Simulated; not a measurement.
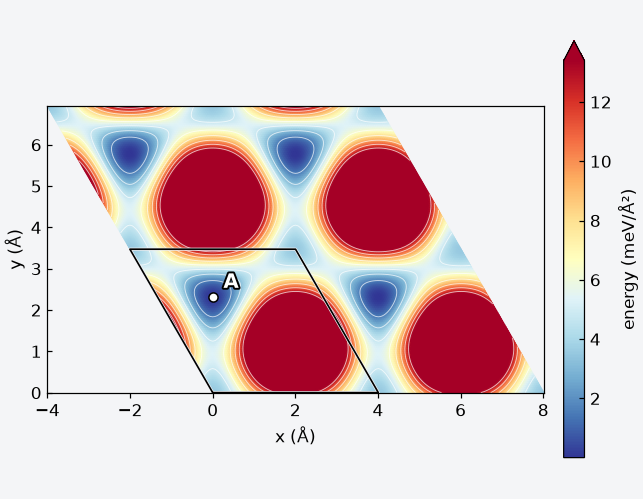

A bilayer of two BeTe sheets of the honeycomb type, the upper one turned by 180 degrees about the normal (4 atoms in the cell). The upper layer of a bilayer is slid over the lower one; relaxed at each slide: nothing; the origin of the map has Be3 above Be1; the distance between the facing planes is held at 3.46 Å. Places are given modulo a cell vector. The map is drawn in real space over the plane of the slide. The scan uses a 9 × 9 grid; 19 points were computed and 62 follow by symmetry. All energies are given in meV/Å² relative to the lowest grid point. At a held distance the lowest stacking need not be the one that binds best once the distance relaxes. Theory: DFT PBE+D3(BJ), scalar-relativistic, plane waves, PAW. Settings: cutoff 420 eV, k-mesh 9×9×1, gaussian smearing 0.05 eV, no spin polarisation.

The picture shows a smooth colour map with a few white contour lines, the outline of one cell of the 2 × 2 shown, one colour for all values above the top of the scale, the point A. Between grid points the surface is interpolated.

Find the lowest pass out of the well at A.

Answer. The easiest path leads from the well at (3/9, 6/9) of the cell vectors to the well at (0/9, 0/9) of the cell vectors, about 3.5 meV/Å² higher. Its highest point lies about 5.4 meV/Å² above the bottom of the first well on the interpolated surface, at about (0.13, 0.87) of the cell vectors. Seen from the upper well the barrier is about 1.8 meV/Å². This is the barrier on the constrained surface; relaxing the other coordinates would change it.

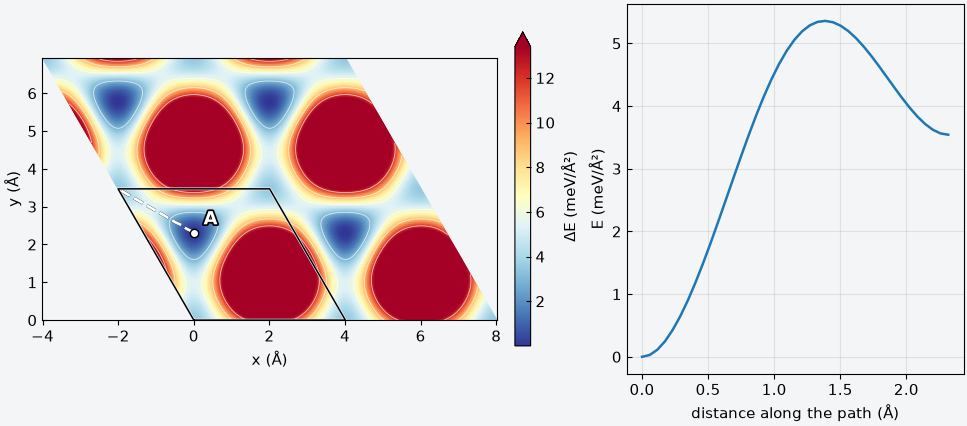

Drawn: a smooth colour map with a few white contour lines, a line along the lowest path, the outline of one cell of the 2 × 2 shown, one colour for all values above the top of the scale, the energy along the path at the right. Between grid points the surface is interpolated.

Time and hardware: the run behind this (4 atoms in its input) needed 7.5 min of wall time on one thread of AMD EPYC 7R43 (Zen 3). Launch command: `dft run input.yaml --threads 1 --pin off --max-ram 3072MiB --backend cpu --events-out ev --progress --plain --runs-dir out`. The host was shared with other jobs. The program was a development build.
